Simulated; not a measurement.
**TiO: field-gradient calculation (part 2 of 2)**

The same run, continued: TiO (C2/m, 10 atoms in the cell); DFT, r2SCAN, plane-wave PAW, default files, scalar-relativistic, spin-polarised; cutoff 500 eV, 10×10×7 k-mesh, Fermi–Dirac smearing of 0.05 eV, collinear spins. It belongs to a series of runs on one base structure; here: functional r2SCAN at the relaxed positions.

Output, continued:
```
Per-site moments (μB) at R_I (Å): [(2.2417593853378097e-6, 0.8530882377010872), (-9.714322846092688e-7, 0.8496342662685457), (-9.714322845557702e-7, 0.8496342662685452), (-1.7879898543616955e-6, 0.8203102169456131), (-1.7879898542860326e-6, 0.8203102169456132), (-4.684201580081272e-10, 0.8530882377010873), (-4.684201049436242e-10, 0.8530882377010872), (4.57954665371372e-8, 0.8553137109091079), (4.579546663062545e-8, 0.8553137109091079), (3.2159479600270195e-8, 0.8203102169456131)]
Free energy (F): -15379.308812 eV
Harris-Foulkes:  -15379.308812 eV  (|F-HF|=1.75e-10)
Internal energy: -15379.285731 eV  (E = F + TS)
E sigma→0 (E₀):  -15379.297271 eV
Entropy (-TS):   -0.023081 eV (-2.308 meV/atom)
Fermi energy:    14.729319 eV
--- Per-component energies (eV) ---
  E_band       = -769.876942
  E_kinetic    = 2258.946882
  E_local      = -5394.566231  (includes V_loc(G=0)·N_el)
  E_nonlocal   = 271.839505
  E_hartree    = 2150.758923
  E_xc         = -838.701282
  E_vxc        = -1201.846399  (∫ρ·V_xc dr)
  E_paw        = -6084.075460  (= ΣΔE_a)
  E_vpaw       = -1085.233149  (= ΣTr[D̂ρ^β])
  E_aug_tail   = 0.005467  (compensation charges beyond the density's cutoff)
  E_vtau       = 79.459082  (kinetic-family band-sum trace: ∫τ·v_τ [+ j·A + Jᵃ·Aᵃ] dr)
  E_ewald      = -7742.066545
  E_core_change = -1.426990  (= ΣΔE_core)
  E_smearing   = -0.023081  (= −TS)
  E_closure    = 0.000000  (closes the sum)
  Σ components = -15379.308812   (vs F -15379.308812, Δ=0.00e0)
--- Forces (eV/Å), atoms counted from 1 ---
  atom   1  Ti    -0.00000000     0.00000000     0.00000000
  atom   2  Ti     0.16607894     0.00000000     0.11103085
  atom   3  Ti    -0.16607894    -0.00000000    -0.11103085
  atom   4  Ti     0.26784219    -0.00000000    -0.01168339
  atom   5  Ti    -0.26784219     0.00000000     0.01168339
  atom   6  O      0.15416824     0.00000000     0.09803451
  atom   7  O     -0.15416824    -0.00000000    -0.09803451
  atom   8  O      0.15263058     0.00000000     0.00979717
  atom   9  O     -0.15263058    -0.00000000    -0.00979717
  atom  10  O      0.00000000     0.00000000     0.00000000
  max |Σ_I F_I| component: 1.39e-17 eV/Å
--- Stress (GPa, compression-positive) ---
       -3.630172       0.000000       0.358214
        0.000000      -1.783538      -0.000000
        0.358214      -0.000000      -3.274398
  P = ⅓ Tr σ = -2.8960 GPa (-28.960 kbar)
--- PAW observables at the nuclei: V_zz in 10²¹ V/m², potentials from the cell's mean, atoms counted from 1 ---
  atom   1  Ti V_zz =    -6.957690   η = 0.4398   by run symmetry: allowed   C_q = -41.5543 MHz
            electrostatic potential = -2531.351455 V   contact ρ = 56720.585641 e/Å³   contact ρ_s (e/Å³): all electrons -0.000006, valence +0.000001
  atom   2  Ti V_zz =    -2.536694   η = 0.1091   by run symmetry: allowed   C_q = -15.1502 MHz
            electrostatic potential = -2530.672526 V   contact ρ = 56719.745413 e/Å³   contact ρ_s (e/Å³): all electrons +0.000016, valence +0.000013
  atom   3  Ti V_zz =    -2.536694   η = 0.1091   by run symmetry: allowed   C_q = -15.1502 MHz
            electrostatic potential = -2530.672526 V   contact ρ = 56719.745413 e/Å³   contact ρ_s (e/Å³): all electrons +0.000016, valence +0.000013
  atom   4  Ti V_zz =    -3.694645   η = 0.2824   by run symmetry: allowed   C_q = -22.0660 MHz
            electrostatic potential = -2530.820358 V   contact ρ = 56720.041168 e/Å³   contact ρ_s (e/Å³): all electrons -0.000009, valence -0.000015
  atom   5  Ti V_zz =    -3.694645   η = 0.2824   by run symmetry: allowed   C_q = -22.0660 MHz
            electrostatic potential = -2530.820358 V   contact ρ = 56720.041168 e/Å³   contact ρ_s (e/Å³): all electrons -0.000009, valence -0.000015
  atom   6  O  V_zz =    +1.393344   η = 0.4178   by run symmetry: allowed   C_q = -0.8618 MHz
            electrostatic potential = -626.759221 V   contact ρ = 2151.279594 e/Å³   contact ρ_s (e/Å³): all electrons +0.000002, valence +0.000003
  atom   7  O  V_zz =    +1.393344   η = 0.4178   by run symmetry: allowed   C_q = -0.8618 MHz
            electrostatic potential = -626.759221 V   contact ρ = 2151.279594 e/Å³   contact ρ_s (e/Å³): all electrons +0.000002, valence +0.000003
  atom   8  O  V_zz =    +0.868451   η = 0.2075   by run symmetry: allowed   C_q = -0.5372 MHz
            electrostatic potential = -626.845140 V   contact ρ = 2151.406883 e/Å³   contact ρ_s (e/Å³): all electrons +0.000012, valence +0.000011
  atom   9  O  V_zz =    +0.868451   η = 0.2075   by run symmetry: allowed   C_q = -0.5372 MHz
            electrostatic potential = -626.845140 V   contact ρ = 2151.406883 e/Å³   contact ρ_s (e/Å³): all electrons +0.000012, valence +0.000011
  atom  10  O  V_zz =    -2.839074   η = 0.4224   by run symmetry: allowed   C_q = +1.7560 MHz
            electrostatic potential = -627.159021 V   contact ρ = 2151.599636 e/Å³   contact ρ_s (e/Å³): all electrons +0.000007, valence +0.000006
--- Band table (eV; the first three rows and the last of 392) ---
  k-point 0 ↑: bands = ["-45.5270", "-45.4721", "-45.3732", "-45.3711", "-44.7765", "-21.1699", "-20.9828", "-20.9393", "-20.8152", "-20.8088", "-20.7827", "-20.7466", "-20.7247", "-20.6437", "-20.5016", "-20.4256", "-20.2594", "-20.1989", "-20.1353", "-19.6109", "-7.9012", "-7.1614", "-7.0752", "-6.9631", "-6.4478", "6.7197", "6.9445", "7.0165", "7.1329", "7.1349", "7.4541", "7.8063", "8.3358", "8.3379", "8.5219", "8.6507", "9.0191", "9.4778", "9.6770", "9.7617", "11.4454", "12.6467", "13.9382", "14.1818", "14.2104", "14.5809", "15.1955", "15.4630", "15.5205", "15.6322", "16.0971", "16.3719", "16.5164", "16.5336", "16.6828", "17.0951", "17.1098", "17.3069", "17.3193", "17.4593"]
  k-point 1 ↑: bands = ["-45.5245", "-45.4740", "-45.3764", "-45.3685", "-44.7765", "-21.1527", "-20.9724", "-20.9370", "-20.8242", "-20.8191", "-20.7755", "-20.7458", "-20.7122", "-20.6565", "-20.4988", "-20.4351", "-20.2675", "-20.2070", "-20.1340", "-19.6110", "-7.8628", "-7.1783", "-7.0701", "-6.9740", "-6.4651", "6.7832", "6.9717", "7.0442", "7.1522", "7.2196", "7.4724", "7.8175", "8.1427", "8.4441", "8.5025", "8.6833", "8.9275", "9.4611", "9.5736", "9.6271", "11.5575", "12.7622", "13.9290", "14.1971", "14.2308", "14.6323", "15.2366", "15.3399", "15.5177", "15.5663", "16.1390", "16.3488", "16.4573", "16.6111", "16.6135", "17.0120", "17.0497", "17.3825", "17.3965", "17.4336"]
  k-point 2 ↑: bands = ["-45.5177", "-45.4795", "-45.3798", "-45.3665", "-44.7764", "-21.1059", "-20.9568", "-20.9311", "-20.8360", "-20.8347", "-20.7659", "-20.7442", "-20.6932", "-20.6815", "-20.4942", "-20.4602", "-20.2854", "-20.2246", "-20.1317", "-19.6113", "-7.7599", "-7.2350", "-7.0696", "-6.9853", "-6.5044", "6.9519", "7.0409", "7.1346", "7.1965", "7.3689", "7.5747", "7.8260", "7.9733", "8.2521", "8.5357", "8.7597", "8.8433", "9.1849", "9.3647", "9.5002", "11.7426", "13.0377", "13.9582", "14.2013", "14.2278", "14.8005", "15.1845", "15.2356", "15.3595", "15.6486", "16.0612", "16.2280", "16.4329", "16.5873", "16.7764", "16.8402", "16.9330", "17.2055", "17.4613", "17.4962"]
  k-point 195 ↓: bands = ["-45.5019", "-45.4712", "-45.3952", "-45.3743", "-44.7781", "-21.0361", "-20.9437", "-20.9169", "-20.9023", "-20.8803", "-20.7399", "-20.7273", "-20.7029", "-20.5829", "-20.5557", "-20.4007", "-20.3562", "-20.2311", "-20.1800", "-19.6108", "-7.3917", "-7.3267", "-7.2532", "-6.9841", "-6.5744", "6.5453", "6.8049", "7.1970", "7.3617", "7.4552", "7.5936", "7.9957", "8.1945", "8.4738", "8.7273", "8.8215", "8.9907", "9.1616", "9.2845", "9.2906", "11.6960", "13.0847", "13.1399", "13.7295", "13.7336", "14.5714", "14.6502", "15.4206", "15.4514", "16.3965", "16.5091", "16.5826", "16.6761", "16.7184", "16.8985", "16.9515", "17.0659", "17.2724", "17.3269", "17.4571"]
--- Löwdin populations: 10 sites ---
  site symbol       q [e]    m [muB]
     0     Ti     11.3419     0.0000
     1     Ti     11.1231    -0.0000
     2     Ti     11.1231    -0.0000
     3     Ti     11.1471    -0.0000
     4     Ti     11.1471    -0.0000
     5      O      6.7362    -0.0000
     6      O      6.7362    -0.0000
     7      O      6.7426    -0.0000
     8      O      6.7426    -0.0000
     9      O      6.7040     0.0000
  spilling = 0.005067 (of n_electrons = 90.000000)
```

File populations.tsv:
```
# site	symbol	l	j	q_up	q_dn
# orbitals = lowdin
# n_electrons = 90.000000
# spilling = 0.005067
0	Ti	0_3S	-	0.957842	0.957842
0	Ti	0_4S	-	0.290662	0.290662
0	Ti	1_3P	-	2.994078	2.994078
0	Ti	2_3D	-	1.428370	1.428367
1	Ti	0_3S	-	0.959272	0.959272
1	Ti	0_4S	-	0.251302	0.251302
1	Ti	1_3P	-	2.994349	2.994349
1	Ti	2_3D	-	1.356647	1.356648
2	Ti	0_3S	-	0.959272	0.959272
2	Ti	0_4S	-	0.251302	0.251302
2	Ti	1_3P	-	2.994349	2.994349
2	Ti	2_3D	-	1.356647	1.356648
3	Ti	0_3S	-	0.957690	0.957690
3	Ti	0_4S	-	0.255977	0.255977
3	Ti	1_3P	-	2.994305	2.994305
3	Ti	2_3D	-	1.365583	1.365585
4	Ti	0_3S	-	0.957690	0.957690
4	Ti	0_4S	-	0.255977	0.255977
4	Ti	1_3P	-	2.994305	2.994305
4	Ti	2_3D	-	1.365583	1.365585
5	O	0_2S	-	0.866890	0.866890
5	O	1_2P	-	2.501208	2.501208
6	O	0_2S	-	0.866890	0.866890
6	O	1_2P	-	2.501208	2.501208
7	O	0_2S	-	0.872091	0.872091
7	O	1_2P	-	2.499200	2.499200
8	O	0_2S	-	0.872091	0.872091
8	O	1_2P	-	2.499200	2.499200
9	O	0_2S	-	0.866660	0.866660
9	O	1_2P	-	2.485323	2.485323
```

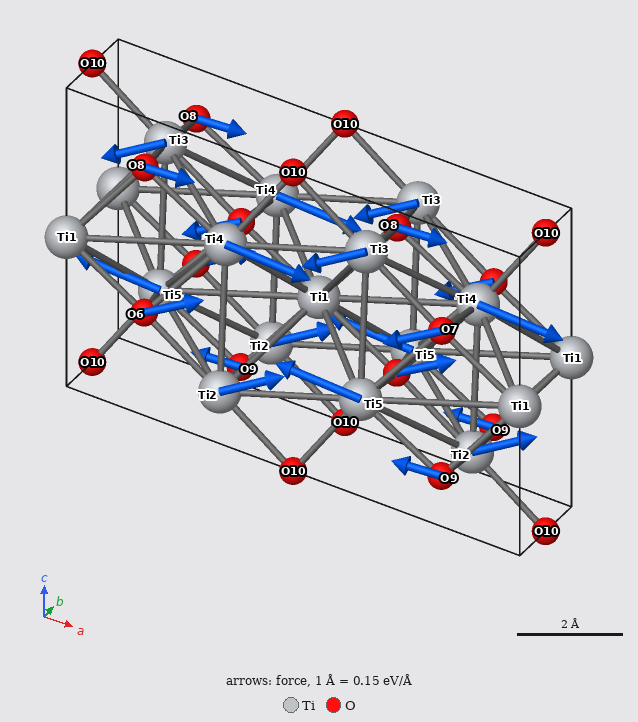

**Figure 1.** Forces on the atoms as blue arrows (ball-and-stick view of the cell 2 times as large as that of the calculation, set on its symmetry axes, seen slightly off an axis; atoms are numbered from 1 in the order of the input). The largest act on Ti4, Ti5 (0.27 eV/Å); Ti2, Ti3 (0.20 eV/Å); O6, O7 (0.18 eV/Å); O8, O9 (0.15 eV/Å). The geometry is not a stationary point of this energy.

The run was set up as follows.

The input:
```yaml
crystal:
  lattice:
    - [4.67, -2.071, 0.0]
    - [4.67, 2.071, 0.0]
    - [-1.7635559969, 0.0, 5.5830901162]
  atoms:
    - { symbol: Ti, position: [0.0, 0.0, 0.5], spin: 2.0 }
    - { symbol: Ti, position: [0.3384191196, 0.3384191196, 0.1740446466], spin: 2.0 }
    - { symbol: Ti, position: [0.6615808804, 0.6615808804, 0.8259553534], spin: 2.0 }
    - { symbol: Ti, position: [0.3513788168, 0.3513788168, 0.6751117811], spin: 2.0 }
    - { symbol: Ti, position: [0.6486211832, 0.6486211832, 0.3248882189], spin: 2.0 }
    - { symbol: O, position: [0.1716046573, 0.1716046573, 0.3444950002] }
    - { symbol: O, position: [0.8283953427, 0.8283953427, 0.6555049998] }
    - { symbol: O, position: [0.1729816481, 0.1729816481, 0.8312988004] }
    - { symbol: O, position: [0.8270183519, 0.8270183519, 0.1687011996] }
    - { symbol: O, position: [0.5, 0.5, 0.0] }
magnetization:
  spin_polarized: true
kpoints:
  mp_grid: { grid: [10, 10, 7] }
scf:
  occupations: { method: fermi_dirac, width: 0.05 }
hamiltonian:
  xc: r2scan
  pseudopotentials: { kind: paw }
output:
  forces: true
  stress: true
  populations: true
  efg:
    quadrupole_moments_barn: { Ti: 0.247, O: -0.02558 }
    contact_densities: true
```

Launched with:
```bash
dft run input.yaml --threads 4 --pin off --max-ram 8192MiB --backend cpu --events-out ev --progress --plain --runs-dir out
```

Results in brief:

```csv
quantity,value
outcome,converged
space group (tolerance 0.01 Å),C2/m (12)
electrons treated,90
free energy,−15379.3088 eV
Fermi energy,14.729 eV
net moment of the cell,0.00 μB
integrated absolute moment,0.00 μB
pressure,−2.90 GPa
field gradient V_zz (10²¹ V/m²),"Ti −6.96, Ti −2.54, Ti −2.54, Ti −3.69, Ti −3.69, O 1.39, O 1.39, O 0.87 (the first 8 of 10 sites)"
largest force (length of the vector),0.268 eV/Å
hardware,"4 threads of Intel Xeon (Granite Rapids), 64 GiB of memory available, shared host"
wall time,1.9 min (CPU time 7 min)
peak memory,2.4 GiB
```

Notes:

The program warns: starting moments were lost or changed; no lower state was ruled out.
